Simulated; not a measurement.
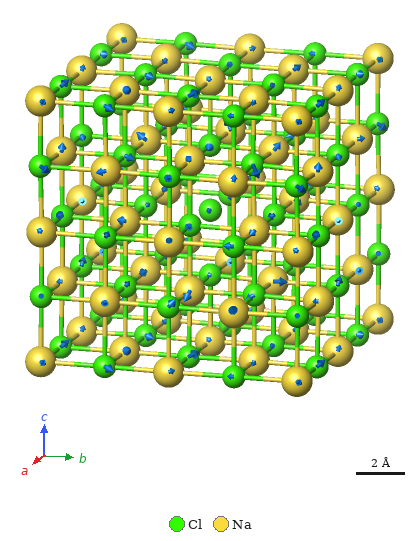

This is a relaxation of a defect cell of composition Cl₃₃Na₃₁ (cell charge +1). The starting structure is drawn; blue arrows show the displacements, magnified 10 times.

A ball-and-stick model of the cell of the calculation, seen slightly off an axis.

All numbers below come from DFT, PBEsol, PAW, plane waves. (plane-wave cutoff 420 eV; k-point mesh 1 × 1 × 1; mesh shifted by (0.25, 0.25, 0.25); collinear spin; atoms relaxed in a fixed cell; force threshold 0.03 eV/Å; at most 80 steps)

**What did the optimiser do to the structure, and how much energy did it gain?**

The atom that moves furthest is a Cl atom (0.073 Å along [−1 1 −3]). Largest moves by element: Cl 0.073 Å, Na 0.069 Å. The cell stays as it was. Near-neighbour distances that change, for instance: Cl–Na 2.741 → 2.822 Å, Cl–Na 2.873 → 2.796 Å, Cl–Na 2.737 → 2.805 Å, Cl–Na 2.759 → 2.826 Å. Among the angles between lasting bonds that change: Cl–Na–Cl 88.9° → 92.6°, Cl–Na–Cl 92.4° → 89.2°, Cl–Na–Cl 89.6° → 92.6°. The energy falls by 0.160 eV per cell of the calculation in 2 geometry steps. Largest force component: 0.19 eV/Å at the start, 0.021 eV/Å at the end. The program noted that the starting moments weren't kept.

Limits of the set-up: the cell is charged, on a uniform background, and energies carry no finite-size correction.

Timing: the PBEsol relaxation behind this (64 atoms in its input) needed 4.6 s on one NVIDIA GB200 GPU, with 8 threads of Arm Neoverse V2. The command was `dft run in.yaml --threads 8 --pin off --max-ram 118750MiB --runs-dir r --events-out ev --progress --plain --backend cuda --devices 0, --max-vram 170GiB`. The host was shared with other jobs. The program was a development build.
